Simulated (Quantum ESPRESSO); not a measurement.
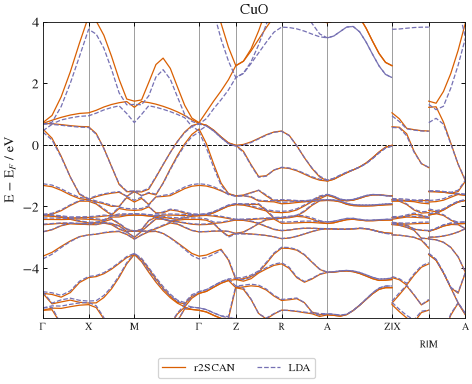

Band structures of CuO, space group P4_2/mmc (No. 131), 4 atoms in the cell (a = 3.422 Å, c = 4.260 Å (tetragonal axes)), by two methods on the same cell. Each is counted from its own Fermi level.

### What changes from one method to the other?

Both give a metal. Levels within 1 eV of the Fermi level differ by 0.04 eV on average and by 0.24 eV at most (at Γ).

Settings. r2SCAN: SG15 PBE 1.2, no spin polarisation, no spin-orbit coupling, 6×6×4 k mesh, 1197 eV cutoff, Fermi-Dirac smearing of 0.05 eV (Quantum ESPRESSO). LDA: GBRV 1.5 LDA, no spin polarisation, no spin-orbit coupling, 8×8×6 k mesh, 762 eV cutoff, Fermi-Dirac smearing of 0.05 eV (Quantum ESPRESSO 7.5).

The cell is at −7 GPa in r2SCAN and −14 GPa in LDA. The run has no spin polarisation, though such a crystal can be magnetic. Semilocal functionals often make such compounds metallic where correlation or magnetic order opens a gap, which also shifts bond lengths. The usual form of CuO is monoclinic. The cell was built from a pattern and not relaxed, so its bond lengths can be off. r2SCAN: the k mesh is coarse, so the values aren't converged. r2SCAN: the potentials were made for another functional.

Wall times with 4 atoms in the input: LDA band structure, 3.1 min on one thread of Intel Xeon at 2.7 GHz; r2SCAN band structure, 18 min on one thread of Arm Neoverse V1. Each time covers all that its run computed. The hosts were shared with other jobs, which can slow a run.
